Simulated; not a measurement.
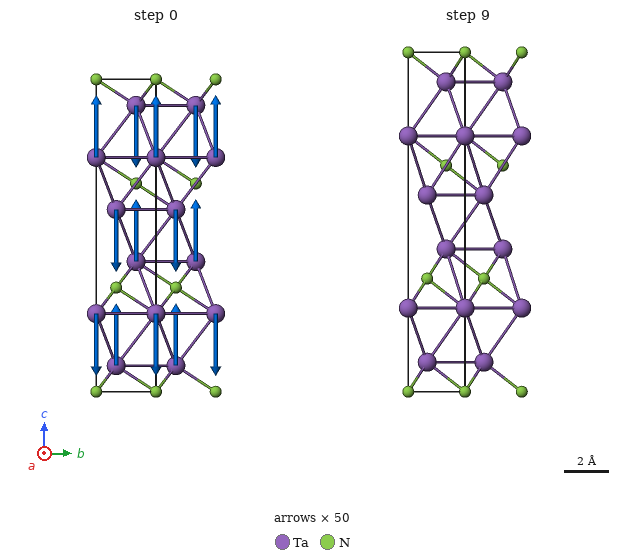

The structure of crystalline Ta₂N (built on the cadmium chloride_166 type) before (left) and after (right) a relaxation, at one scale. The blue arrows give the displacements (the part carried along by the change of the cell is left out), 50 times their true length.

The picture is a ball-and-stick view of the conventional cell (3 times the calculation's cell), repeated 1 × 2 × 1 with one cell outlined, seen along the a axis. Lengths and directions refer to the drawn axes.

Case: anti-cadmium chloride type (R-3m, No. 166).

The calculation used DFT r2SCAN, scalar-relativistic, plane waves, PAW.

Input file:
```yaml
crystal:
  lattice:
    - [1.5730432106, 0.9081969211, 4.7509929007]
    - [-1.5730432106, 0.9081969211, 4.7509929007]
    - [0.0, -1.8163938421, 4.7509929007]
  atoms:
    - { symbol: Ta, position: [0.75, 0.75, 0.75] }
    - { symbol: Ta, position: [0.25, 0.25, 0.25] }
    - { symbol: "N", position: [0.0, 0.0, 0.0] }
basis:
  ecutwfc: 500
kpoints:
  mp_grid: { grid: [18, 18, 18] }
hamiltonian:
  xc: r2scan
scf:
  occupations: { method: gaussian, width: 0.1 }
output:
  forces: true
  stress: true
  eigenvalues: true
relax:
  adjacent_minimum: "off"
  f_tol: 0.01
  max_steps: 80
  cell: { stress_tol: 0.05 }
```

Launched with:
```bash
dft run input.yaml --threads 1 --pin off --max-ram 2560MiB --backend cpu --events-out ev --progress --plain --runs-dir out
```

Summarise the run.

The largest moves relative to the cell, 0.057 Å, are those of Ta1 and Ta2. Ta1 goes along +c. N stays in place. Cell: a = b 3.146 → 2.990 Å (−5.0 %), c 14.253 → 15.486 Å (+8.6 %). Volume −1.9 %. Near-neighbour distances that change, for instance: Ta1–Ta2 2.990 → 3.200 Å, Ta1–Ta1 3.146 → 2.990 Å, Ta1–Ta2 (another image) 2.990 → 3.011 Å, Ta1–N3 2.170 → 2.190 Å. Bond angles that change, for instance: Ta1–N3–Ta2 87.1° → 93.9°, Ta1–N3–Ta1 92.9° → 86.1°. The space group stays R-3m (No. 166). After 6 accepted moves (9 points after the start) the energy has fallen by 83.3 meV per atom. Largest force component: 0.13 eV/Å at the start, under 0.0001 eV/Å at the end. The pressure goes from −2.44 to 0.00 GPa. The line search rejected the trial step at point 2 of the run, counted from 0. The SCF was repeated twice at an unchanged geometry on a basis and grid sized afresh for the cell, which shifted the energy by less than 0.05 meV per atom at most. Cost: 4 min on 1 thread of Intel(R) Xeon(R) 6975P-C (Granite Rapids), on a shared host, peak memory 0.88 GiB.
